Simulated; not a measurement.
**Band-structure calculation of Cd3TeSe2 (part 2 of 2)**

The same run, continued: Cd3TeSe2 (P3m1, 12 atoms in the cell); DFT PBE, scalar-relativistic, plane waves, PAW, no spin polarisation; cutoff 420 eV, 12×12×2 k-mesh, Gaussian smearing of 0.1 eV. The structure was made by a generator, so it may or may not be a known phase.

Output, continued:
```
  k-point 2: bands = ["-95.0591", "-95.0491", "-95.0251", "-95.0133", "-95.0000", "-94.9977", "-56.1275", "-56.1275", "-56.1268", "-56.1266", "-56.1103", "-56.1103", "-56.0934", "-56.0934", "-56.0929", "-56.0770", "-56.0754", "-56.0754", "-56.0683", "-56.0683", "-56.0680", "-56.0671", "-56.0671", "-56.0516", "-40.0755", "-40.0755", "-40.0697", "-40.0690", "-40.0690", "-40.0316", "-40.0316", "-40.0249", "-40.0246", "-40.0246", "-40.0043", "-40.0043", "-40.0040", "-40.0040", "-39.9973", "-39.9970", "-39.9970", "-39.9957", "-39.9957", "-39.9955", "-28.9344", "-28.9251", "-28.9250", "-28.9045", "-28.9045", "-28.8954", "-28.8873", "-28.8872", "-28.8687", "-28.8686", "-5.6540", "-5.5708", "-5.4723", "-5.3794", "-3.9124", "-3.7357", "-1.2121", "-1.2111", "-1.1916", "-1.1844", "-1.1818", "-1.1734", "-1.1730", "-1.1413", "-1.1375", "-1.1329", "-1.1266", "-1.1103", "-1.1066", "-1.1031", "-1.0959", "-0.9658", "-0.9625", "-0.9474", "-0.9455", "-0.9296", "-0.9205", "-0.9168", "-0.9105", "-0.9101", "-0.8937", "-0.8933", "-0.8863", "-0.8593", "-0.8370", "-0.6441", "2.6457", "3.3561", "3.3760", "4.8354", "4.8843", "5.4973", "5.6740", "5.6975", "5.8594", "5.9588", "5.9813", "6.0711", "6.2995", "6.4354", "6.5124", "6.6598", "6.6742", "7.0184", "7.6968", "8.5563", "8.6997", "8.7275", "9.3353", "9.6887", "11.4999", "11.7098", "11.9060", "12.1416", "12.1643", "12.3293", "12.3409", "12.3911", "12.4111", "12.4938", "12.7544", "12.8966", "12.9613", "13.0280", "13.1988", "13.3511", "13.3753", "14.0324", "14.8271", "15.2746", "15.3350", "15.5406", "15.6860", "16.0685"]
  k-point 37: bands = ["-95.0591", "-95.0491", "-95.0251", "-95.0133", "-95.0000", "-94.9977", "-56.1275", "-56.1275", "-56.1267", "-56.1266", "-56.1104", "-56.1103", "-56.0935", "-56.0935", "-56.0929", "-56.0770", "-56.0755", "-56.0755", "-56.0683", "-56.0683", "-56.0680", "-56.0672", "-56.0671", "-56.0516", "-40.0755", "-40.0755", "-40.0696", "-40.0690", "-40.0690", "-40.0316", "-40.0316", "-40.0249", "-40.0246", "-40.0246", "-40.0043", "-40.0043", "-40.0040", "-40.0040", "-39.9973", "-39.9971", "-39.9970", "-39.9957", "-39.9957", "-39.9954", "-28.9340", "-28.9253", "-28.9251", "-28.9041", "-28.9040", "-28.8950", "-28.8875", "-28.8873", "-28.8683", "-28.8682", "-5.3651", "-5.3261", "-5.2986", "-5.2901", "-3.5483", "-3.5093", "-1.1507", "-1.1258", "-1.1109", "-1.0915", "-1.0753", "-1.0749", "-1.0719", "-1.0660", "-1.0592", "-1.0405", "-1.0281", "-1.0200", "-0.9700", "-0.9637", "-0.9591", "-0.9507", "-0.9463", "-0.9312", "-0.9280", "-0.9255", "-0.9216", "-0.9203", "-0.9084", "-0.8970", "-0.6124", "-0.6070", "-0.6027", "-0.5799", "-0.4098", "-0.3964", "2.7553", "2.7766", "2.9320", "2.9737", "3.0340", "3.0932", "3.8756", "4.0472", "4.4429", "4.5402", "4.9680", "5.0280", "5.0596", "5.1621", "5.2029", "5.2106", "5.6755", "5.7001", "9.9944", "9.9985", "10.6220", "10.6804", "10.7080", "10.7885", "10.8414", "11.1660", "12.1744", "12.2944", "12.4023", "12.4517", "12.6926", "12.7231", "13.1863", "13.2709", "13.3612", "13.4595", "14.1878", "14.3342", "14.4188", "14.5083", "14.7900", "14.9055", "14.9832", "15.0377", "15.3291", "15.3428", "15.8436", "16.0576"]
--- Löwdin populations: 12 sites ---
  site symbol       q [e]
     0     Cd     18.7959
     1     Cd     18.8150
     2     Cd     18.8417
     3     Cd     18.7962
     4     Cd     18.8597
     5     Cd     18.7963
     6     Te     16.9218
     7     Te     16.9267
     8     Se     17.0222
     9     Se     17.0194
    10     Se     17.0163
    11     Se     17.0217
  spilling = 0.005403 (of n_electrons = 216.000000)
```

File populations.tsv:
```
# site	symbol	l	j	q
# orbitals = lowdin
# n_electrons = 216.000000
# spilling = 0.005403
0	Cd	0_4S	-	1.997319
0	Cd	0_5S	-	0.813595
0	Cd	1_4P	-	5.999276
0	Cd	2_4D	-	9.985721
1	Cd	0_4S	-	1.997228
1	Cd	0_5S	-	0.832838
1	Cd	1_4P	-	5.999259
1	Cd	2_4D	-	9.985668
2	Cd	0_4S	-	1.996417
2	Cd	0_5S	-	0.862608
2	Cd	1_4P	-	5.999236
2	Cd	2_4D	-	9.983460
3	Cd	0_4S	-	1.997318
3	Cd	0_5S	-	0.813868
3	Cd	1_4P	-	5.999275
3	Cd	2_4D	-	9.985697
4	Cd	0_4S	-	1.996288
4	Cd	0_5S	-	0.880759
4	Cd	1_4P	-	5.999220
4	Cd	2_4D	-	9.983444
5	Cd	0_4S	-	1.997321
5	Cd	0_5S	-	0.813920
5	Cd	1_4P	-	5.999272
5	Cd	2_4D	-	9.985776
6	Te	0_5S	-	1.903086
6	Te	1_5P	-	5.019366
6	Te	2_4D	-	9.999326
7	Te	0_5S	-	1.900536
7	Te	1_5P	-	5.026830
7	Te	2_4D	-	9.999312
8	Se	0_4S	-	1.916604
8	Se	1_4P	-	5.105711
8	Se	2_3D	-	9.999926
9	Se	0_4S	-	1.915659
9	Se	1_4P	-	5.103793
9	Se	2_3D	-	9.999926
10	Se	0_4S	-	1.917804
10	Se	1_4P	-	5.098569
10	Se	2_3D	-	9.999926
11	Se	0_4S	-	1.916567
11	Se	1_4P	-	5.105194
11	Se	2_3D	-	9.999926
```

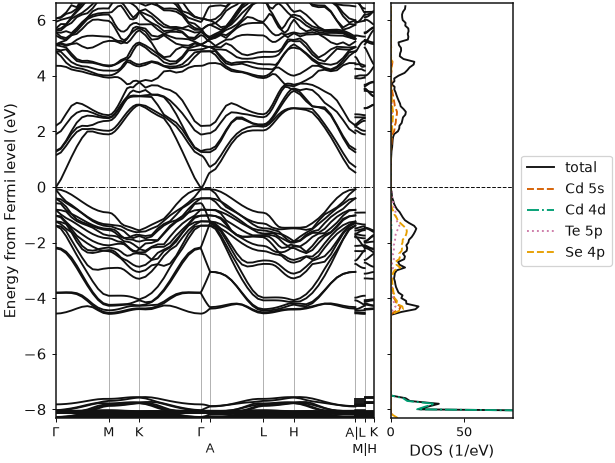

Fig. 1: Band structure along Γ–M–K–Γ–A–L–H–A|L–M|H–K and density of states (projected on Löwdin-orthogonalised atomic shells), with energies from the Fermi level.

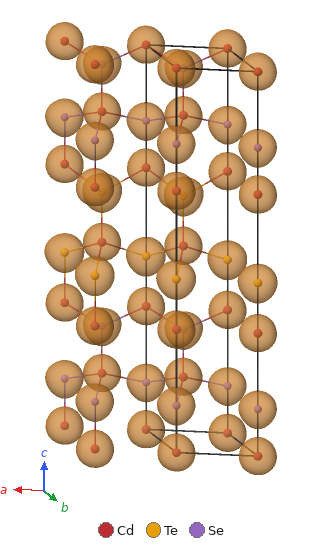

Fig. 2: Isosurface of the valence pseudo-density at 0.5 e/Å³ (orange), seen at an oblique angle. Sticks mark near contacts. The outline is the cell set on symmetry axes. At this value the density breaks into separate islands; it holds about 85 % of the electrons treated as valence (semicore included). It is pinched off along the Cd–Se (2.68 Å), Cd–Te (2.81 Å) and Cd–Te (2.85 Å) contacts. On the grid the lowest density along these lines, outside the cores, is 0.35 e/Å³ (Cd–Se, 2.68 Å), 0.34 e/Å³ (Cd–Te, 2.81 Å) and 0.31 e/Å³ (Cd–Te, 2.85 Å). The plotted fields are those of the smooth pseudo-waves, so they aren't physical inside the PAW spheres.

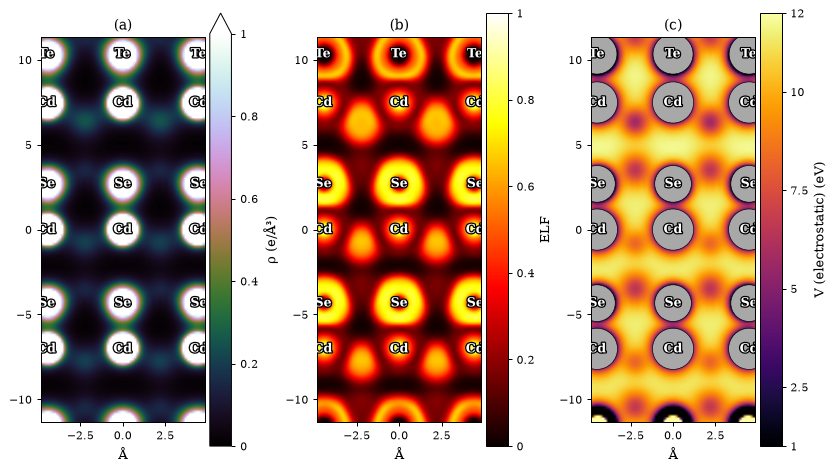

Fig. 3: (a) valence charge density (pseudo); (b) ELF; (c) electrostatic potential energy of an electron on the (100) plane of the conventional cell. Grey discs, where drawn, cover atomic cores. The section cuts through Cd, Te and Se sites. Cd–Se (2.69 Å): the density is about 0.35 e/Å³ at the midpoint; the ELF peaks at about 0.80 in the valence shell of Se, 0.9 Å from its nucleus, and drops to about 0.15 between the two atoms (no shared pair; the contact is polar). Cd–Te (2.85 Å): ρ is about 0.33 e/Å³ halfway; the ELF peaks at about 0.65 in the valence shell of Te, 1.2 Å from its nucleus, and drops to about 0.15 between the two atoms. Away from the nuclei the density in this plane falls to 0.01 e/Å³ at its lowest. The strong features right at Cd lie inside the PAW spheres (semicore, d or f shells) and say nothing about bonding. Outside the cores the potential energy rises away from the atoms and is highest about 2.3 Å from the nearest atoms; outside the discs it spans about 10 eV, and its zero is arbitrary.

This output came from the following input.

The input:
```yaml
crystal:
  lattice:
    - [4.482136566, 0.0, 0.0]
    - [-2.241068283, 3.8816441294, 0.0]
    - [0.0, 0.0, 21.9638837]
  atoms:
    - { symbol: Cd, position: [0.0, 0.0, 0.999784] }
    - { symbol: Cd, position: [0.0, 0.0, 0.319788] }
    - { symbol: Cd, position: [0.0, 0.0, 0.680338] }
    - { symbol: Cd, position: [0.6666666667, 0.3333333333, 0.159653] }
    - { symbol: Cd, position: [0.6666666667, 0.3333333333, 0.500469] }
    - { symbol: Cd, position: [0.6666666667, 0.3333333333, 0.839905] }
    - { symbol: Te, position: [0.0, 0.0, 0.450399] }
    - { symbol: Te, position: [0.6666666667, 0.3333333333, 0.630296] }
    - { symbol: Se, position: [0.0, 0.0, 0.122323] }
    - { symbol: Se, position: [0.0, 0.0, 0.802403] }
    - { symbol: Se, position: [0.6666666667, 0.3333333333, 0.282234] }
    - { symbol: Se, position: [0.6666666667, 0.3333333333, 0.962407] }
basis:
  ecutwfc: 420
kpoints:
  mp_grid: { grid: [12, 12, 2] }
  band_path:
    path:
      - [[0.0, 0.0, 0.0], [0.5, 0.0, 0.0], [0.33333333, 0.33333333, 0.0], [0.0, 0.0, 0.0], [0.0, 0.0, 0.5], [0.5, 0.0, 0.5], [0.33333333, 0.33333333, 0.5], [0.0, 0.0, 0.5]]
      - [[0.5, 0.0, 0.5], [0.5, 0.0, 0.0]]
      - [[0.33333333, 0.33333333, 0.5], [0.33333333, 0.33333333, 0.0]]
    npoints: 10
hamiltonian:
  xc: pbe
scf:
  occupations: { method: gaussian, width: 0.1 }
  n_extra_bands: 30
output:
  forces: true
  stress: true
  eigenvalues: true
  populations: true
  dos: { projected: true, de: 0.02, nscf_kmesh: { grid: [15, 15, 3] } }
  bader: false
  write_density: true
  write_potential: true
  elf: true
  volumetric_format: npy
```

Run as:
```bash
dft run input.yaml --threads 4 --pin off --max-ram 8192MiB --backend cpu --events-out ev --progress --plain --runs-dir out
```

Summary:

| quantity | value |
| --- | --- |
| outcome | converged |
| space group (tolerance 0.01 Å) | P3m1 (156) |
| electrons treated | 216 |
| free energy | −85369.6717 eV |
| Fermi energy | 7.167 eV |
| gap on the k-point mesh | 0.05 eV by band count, under the smearing |
| pressure | 0.00 GPa |
| largest force (length of the vector) | 0.007 eV/Å |
| hardware | 4 threads of Intel Xeon (Granite Rapids), 64 GiB of memory available, shared host |
| wall time | 2.1 min (CPU time 8.2 min) |
| peak memory | 3.6 GiB |
